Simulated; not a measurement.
**Mending a geometry relaxation on C**

System: C (C2, 4 atoms in the cell, total charge +0.5).
Method of the first run: DFT, PBE, plane waves, PAW, no spin polarisation.

The structure was made by a generator, so it may or may not be a known phase. Some settings of this run were made unusual or wrong on purpose. Text and figures count atoms from 1; the logs count them from 0 in places.

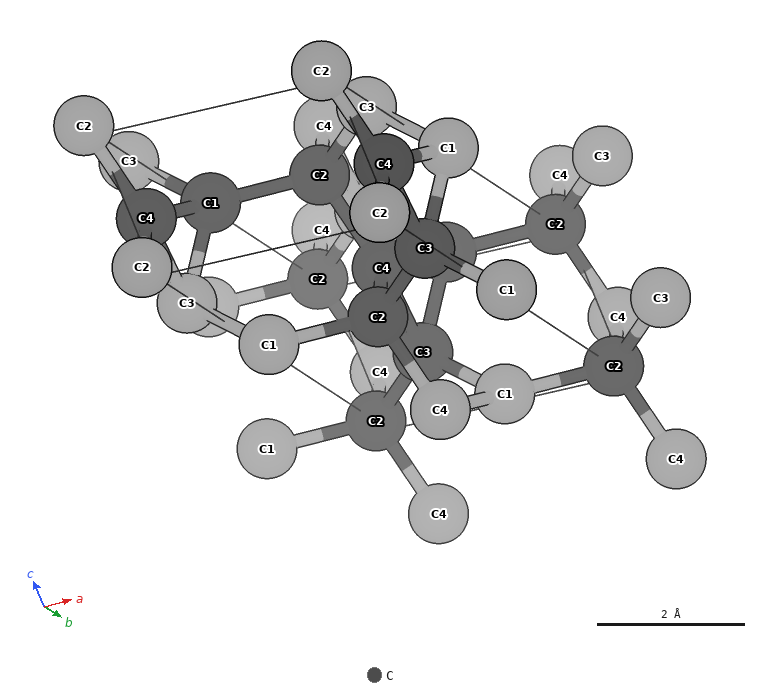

**Figure 1.** The starting structure (ball-and-stick view of the cell 2 times as large as that of the calculation, set on its symmetry axes, seen at an oblique angle; neighbours outside the cell are drawn fainter; atoms are numbered from 1 in the order of the input). Near neighbours in the crystal (not all of them lie inside the picture): C has 4 C at 1.46 to 1.58 Å.

Input, the first run:
```yaml
crystal:
  lattice:
    - [1.8859795301, -3.1304723809, 0.0]
    - [1.8859795301, 3.1304723809, 0.0]
    - [-0.9241957857, 0.0, 2.3001508922]
  atoms:
    - { symbol: C, position: [0.8138214191, 0.4353424215, 0.8057925413] }
    - { symbol: C, position: [0.0566764875, 0.9433235125, 0.0] }
    - { symbol: C, position: [0.5646575785, 0.1861785809, 0.1942074587] }
    - { symbol: C, position: [0.9139395949, 0.0860604051, 0.5] }
basis:
  ecutwfc: 420
kpoints:
  mp_grid: { grid: [12, 12, 16] }
hamiltonian:
  xc: pbe
scf:
  occupations: { method: gaussian, width: 0.02 }
  max_iter: 50
output:
  forces: true
  eigenvalues: true
  stress: true
relax:
  adjacent_minimum: "off"
  f_tol: 0.01
  max_steps: 80
  cell: { stress_tol: 0.05 }
total_charge: 0.5
```

Launched with:
```bash
dft run input.yaml --threads 1 --pin off --max-ram 2560MiB --backend cpu --events-out ev --progress --plain --runs-dir out
```

Hardware: 1 thread of Arm Neoverse V1, 24 GiB of memory available, shared host.

Output, shortened to warnings, some set-up lines, iterations and results (the first run):
```
Basis set: ecut = 420 eV, 531 PW (Γ), exchange–correlation on 50×50×36 points (8 copies of the dense FFT grid, shifted against one another)
Symmetry: 2 space group operations
k-points: 632 of 2304 (time reversal used)
Initial density: superposition of atomic densities (neutral atoms scaled as one to the charged cell's electrons: chi_scale 0, normalization atom), corrected by the library's trained network
[...]
SCF iter   1: F=—  HF=-1004.896200 eV  |F-HF|=—  |Δ(HF+E_count)|=         —  Δρ=1.90e-2  dr2=1.00e-1  ethr=1.77e-3  ⟨swp⟩=6.1  Hψ=45308  notcnv=0
SCF iter   2: F=—  HF=-1004.877004 eV  |F-HF|=—  |Δ(HF+E_count)|=   1.92e-2  Δρ=1.15e-2  dr2=4.46e-2  ethr=6.47e-4  ⟨swp⟩=1.4  Hψ=12869  notcnv=0
SCF iter   3: F=—  HF=-1004.861855 eV  |F-HF|=—  |Δ(HF+E_count)|=   1.51e-2  Δρ=1.64e-3  dr2=4.16e-4  ethr=2.88e-4  ⟨swp⟩=2.2  Hψ=14479  notcnv=0  defer=135
SCF iter   4: F=—  HF=-1004.862253 eV  |F-HF|=—  |Δ(HF+E_count)|=   3.98e-4  Δρ=2.65e-4  dr2=1.66e-5  ethr=2.69e-6  ⟨swp⟩=2.2  Hψ=13814  notcnv=0  defer=135
SCF iter   5: F=—  HF=-1004.862251 eV  |F-HF|=—  |Δ(HF+E_count)|=   1.97e-6  Δρ=3.40e-5  dr2=2.26e-7  ethr=1.07e-7  ⟨swp⟩=2.0  Hψ=11949  notcnv=0  defer=135
[... 64 lines ...]
SCF iter   2: F=—  HF=-1004.653691 eV  |F-HF|=—  |Δ(HF+E_count)|=   7.02e-6  Δρ=6.94e-6  dr2=1.27e-8  ethr=4.25e-10  ⟨swp⟩=2.3  Hψ=13068  notcnv=0
SCF iter   3: F=—  HF=-1004.653691 eV  |F-HF|=—  |Δ(HF+E_count)|=   5.61e-9  Δρ=7.83e-7  dr2=1.03e-10  ethr=8.20e-11  ⟨swp⟩=2.1  Hψ=11902  notcnv=0
SCF iter   4: F=-1004.653691 eV  HF=-1004.653691 eV  |F-HF|=1.14e-13  |Δ(HF+E_count)|=  9.33e-11  Δρ=2.00e-7  dr2=1.16e-11  ethr=1.00e-12  ⟨swp⟩=5.1  Hψ=28149  notcnv=0
SCF 12 converged in 4 iterations: F = -1004.653691 eV  dr2 = 1.16e-11
relax step  12: F+E_penalty+E_count = -1004.65369101 eV  Δ(F+E_penalty+E_count) = -1.165e-4 eV  max|allowed force component| = 4.172e-4 eV/Å  Δτ_max = 0.0000 Å  P = +0.006 …
basis re-selected at this cell: Δ(F+E_penalty+E_count) = -1.165e-4 eV, ΔP = +0.007 GPa vs the last step (what re-selecting the basis moved, of the pressure what is left beyond the Pulay correction that the steps carried, after the strain that the cell walked since its last selection, with what the …
SCF converged after 4 iterations
Free energy (F): -1004.653691 eV
Harris-Foulkes:  -1004.653691 eV  (|F-HF|=1.14e-13)
Internal energy: -1004.653560 eV  (E = F + TS)
E sigma→0 (E₀):  -1004.653626 eV
Entropy (-TS):   -0.000131 eV (-0.033 meV/atom)
Fermi energy:    9.067139 eV
--- Per-component energies (eV) ---
  E_band       = 13.472552
  E_kinetic    = 346.488106
  E_local      = -397.130772  (includes V_loc(G=0)·N_el)
  E_nonlocal   = 104.798825
  E_hartree    = 106.679599
  E_xc         = -185.419112
  E_vxc        = -229.433435  (∫ρ·V_xc dr)
  E_paw        = -395.237189  (= ΣΔE_a)
  E_vpaw       = -24.609370  (= ΣTr[D̂ρ^β])
  E_aug_tail   = 0.000029  (compensation charges beyond the density's cutoff)
  E_ewald      = -584.833047
  E_smearing   = -0.000131  (= −TS)
  E_closure    = 0.000000  (closes the sum)
  E_deformation_potential = 8.680681  (in the stress; not in F)
  Σ components = -1004.653691   (vs F -1004.653691, Δ=0.00e0)
--- Forces (eV/Å), atoms counted from 1 ---
  atom   1  C      0.00021456    -0.00025601    -0.00041724
  atom   2  C      0.00000000     0.00037262     0.00000000
  atom   3  C     -0.00021456    -0.00025601     0.00041724
  atom   4  C      0.00000000     0.00013868     0.00000000
  max |Σ_I F_I| component: 7.31e-7 eV/Å
--- Stress (GPa, compression-positive) ---
        0.017106      -0.000000       0.006536
       -0.000000       0.001645      -0.000000
        0.006537      -0.000000       0.000046
  P = ⅓ Tr σ = 0.0063 GPa (0.063 kbar)
--- Relaxed structure (10 steps of the walk, 10 accepted, 2 SCFs on fresh bases) ---
  F+E_penalty+E_count = -1004.65369101 eV   max|allowed force component| = 4.172e-4 eV/Å   (the final SCF, on the basis selected at the relaxed cell)
  cell:  # Å, volume = 28.1816 Å³
    - [1.9171365557231468, -3.1287754756053525, 0.021616249982859236]
    - [1.9171365557231468, 3.1287754756053525, 0.021616249982859208]
    - [-0.9131005195137742, -8.59103839556061e-18, 2.3388414895169722]
  atoms:
[...]
```

**What went wrong, and how is the input to be mended?**

The input was spoiled on purpose: a charge that the system can't hold (`total_charge`). So large a charge makes the cell unphysical, and its energy depends on the uniform background. The program still converged; that alone doesn't make its numbers results for the intended system.

A run of the same system that converges differs from this input as follows (lines with − go, lines with + come):
```diff
-  max_iter: 50
-total_charge: 0.5
```

Output, shortened to warnings, some set-up lines, iterations and results (the second run):
```
Basis set: ecut = 420 eV, 531 PW (Γ), exchange–correlation on 50×50×36 points (8 copies of the dense FFT grid, shifted against one another)
Symmetry: 2 space group operations
k-points: 632 of 2304 (time reversal used)
Initial density: superposition of atomic densities (neutral atoms: chi_scale 0, normalization atom), corrected by the library's trained network
[...]
SCF iter   1: F=—  HF=-1000.042416 eV  |F-HF|=—  |Δ(HF+E_count)|=         —  Δρ=1.51e-2  dr2=4.56e-2  ethr=1.77e-3  ⟨swp⟩=6.1  Hψ=44940  notcnv=0
SCF iter   2: F=—  HF=-1000.032451 eV  |F-HF|=—  |Δ(HF+E_count)|=   9.97e-3  Δρ=6.37e-3  dr2=5.98e-3  ethr=2.85e-4  ⟨swp⟩=2.0  Hψ=15167  notcnv=0
SCF iter   3: F=—  HF=-1000.031751 eV  |F-HF|=—  |Δ(HF+E_count)|=   7.00e-4  Δρ=1.04e-3  dr2=9.91e-5  ethr=3.74e-5  ⟨swp⟩=2.8  Hψ=13716  notcnv=0
SCF iter   4: F=—  HF=-1000.031781 eV  |F-HF|=—  |Δ(HF+E_count)|=   3.05e-5  Δρ=1.47e-4  dr2=2.59e-6  ethr=6.19e-7  ⟨swp⟩=2.6  Hψ=12834  notcnv=0
SCF iter   5: F=-1000.031782 eV  HF=-1000.031782 eV  |F-HF|=6.76e-8  |Δ(HF+E_count)|=   1.12e-6  Δρ=2.58e-5  dr2=6.60e-8  ethr=1.62e-8  ⟨swp⟩=2.8  Hψ=12946  notcnv=0
[... 24 lines ...]
SCF iter   5: F=-1000.031788 eV  HF=-1000.031788 eV  |F-HF|=3.41e-13  |Δ(HF+E_count)|=  3.41e-13  Δρ=1.97e-8  dr2=7.75e-14  ethr=1.00e-12  ⟨swp⟩=1.0  Hψ=7584  notcnv=0
SCF iter   6: F=-1000.031788 eV  HF=-1000.031788 eV  |F-HF|=4.55e-13  |Δ(HF+E_count)|=  3.41e-13  Δρ=6.60e-9  dr2=7.50e-15  ethr=1.00e-12  ⟨swp⟩=1.0  Hψ=7584  notcnv=0
SCF iter   7: F=-1000.031788 eV  HF=-1000.031788 eV  |F-HF|=1.14e-13  |Δ(HF+E_count)|=  4.55e-13  Δρ=2.79e-9  dr2=1.27e-15  ethr=1.00e-12  ⟨swp⟩=1.3  Hψ=17927  notcnv=0
SCF 4 converged in 7 iterations: F = -1000.031788 eV  dr2 = 1.27e-15
relax step   4: F+E_penalty+E_count = -1000.03178790 eV  Δ(F+E_penalty+E_count) = -2.190e-5 eV  max|allowed force component| = 1.016e-3 eV/Å  Δτ_max = 0.0000 Å  P = +0.002 …
basis re-selected at this cell: Δ(F+E_penalty+E_count) = -2.190e-5 eV, ΔP = +0.001 GPa vs the last step (what re-selecting the basis moved, of the pressure what is left beyond the Pulay correction that the steps carried, after the strain that the cell walked since its last selection, with what the …
SCF converged after 7 iterations
Free energy (F): -1000.031788 eV
Harris-Foulkes:  -1000.031788 eV  (|F-HF|=1.14e-13)
Internal energy: -1000.031788 eV  (E = F + TS)
E sigma→0 (E₀):  -1000.031788 eV
Fermi energy:    10.912002 eV
--- Per-component energies (eV) ---
  E_band       = 25.675752
  E_kinetic    = 364.091167
  E_local      = -394.459649  (includes V_loc(G=0)·N_el)
  E_nonlocal   = 106.866209
  E_hartree    = 107.149126
  E_xc         = -192.765204
  E_vxc        = -239.052288  (∫ρ·V_xc dr)
  E_paw        = -396.430629  (= ΣΔE_a)
  E_vpaw       = -26.067972  (= ΣTr[D̂ρ^β])
  E_aug_tail   = 0.000032  (compensation charges beyond the density's cutoff)
  E_ewald      = -594.482839
  E_smearing   = -0.000000  (= −TS)
  E_closure    = 0.000000  (closes the sum)
  Σ components = -1000.031788   (vs F -1000.031788, Δ=0.00e0)
--- Forces (eV/Å), atoms counted from 1 ---
  atom   1  C      0.00059803     0.00027019    -0.00101580
  atom   2  C      0.00000000     0.00014251     0.00000000
  atom   3  C     -0.00059803     0.00027019     0.00101580
  atom   4  C      0.00000000    -0.00068290    -0.00000000
  max |Σ_I F_I| component: 1.99e-8 eV/Å
--- Stress (GPa, compression-positive) ---
        0.014060       0.000000      -0.037218
        0.000000       0.008174       0.000000
       -0.037217       0.000000      -0.017050
  P = ⅓ Tr σ = 0.0017 GPa (0.017 kbar)
--- Relaxed structure (3 steps of the walk, 3 accepted, 1 SCFs on fresh bases) ---
  F+E_penalty+E_count = -1000.03178790 eV   max|allowed force component| = 1.016e-3 eV/Å   (the final SCF, on the basis selected at the relaxed cell)
  cell:  # Å, volume = 27.1648 Å³
    - [1.8857352384796786, -3.1306104327507733, 0.00026123435674040257]
    - [1.8857352384796786, 3.1306104327507733, 0.00026123435674040225]
    - [-0.9237574714386206, -1.0221607827096967e-19, 2.3006112324920127]
  atoms:
    - { symbol: C, position: [0.8137819533227757, 0.4353138403544335, 0.8056655627460582] }
    - { symbol: C, position: [0.05668322044641907, 0.9433167795535808, 0.0] }
[...]
```

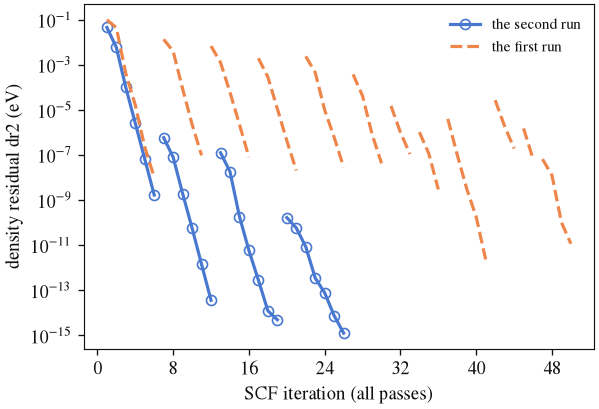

**Figure 2.** Convergence of the two runs: density residual dr2 against the SCF iteration. A break in a curve parts two SCF passes. The second run takes 26 iterations in all, and the first run takes 50.

The two runs side by side:

| quantity | the first run | the second run |
| --- | --- | --- |
| outcome | converged | converged |
| free energy per atom (eV) | −251.1634 | −250.0079 |
| gap on the mesh (eV) | 0.00 | 0.59 |
| pressure (GPa) | 0.01 | 0.00 |
| volume per atom (Å³) | 7.05 | 6.79 |
| largest force (eV/Å) | 0.001 | 0.001 |
| SCF iterations | 50 | 26 |
| irreducible k-points | 632 | 632 |
| wall time (shared host) | 4.9 min | 1.7 min |

The total energies belong to different systems, so their difference says nothing on which is more stable or more accurate. A gap of 0.59 eV opens on the mesh, where the first run has none. The volume per atom goes from 7.05 to 6.79 Å³. A charged cell is computed with a uniform neutralising background, so its energy and pressure depend on the cell and aren't those of a real crystal. The SCF takes 26 iterations over all geometry steps against 50. On the same kind of shared host the second run took about 0.34 times as long.
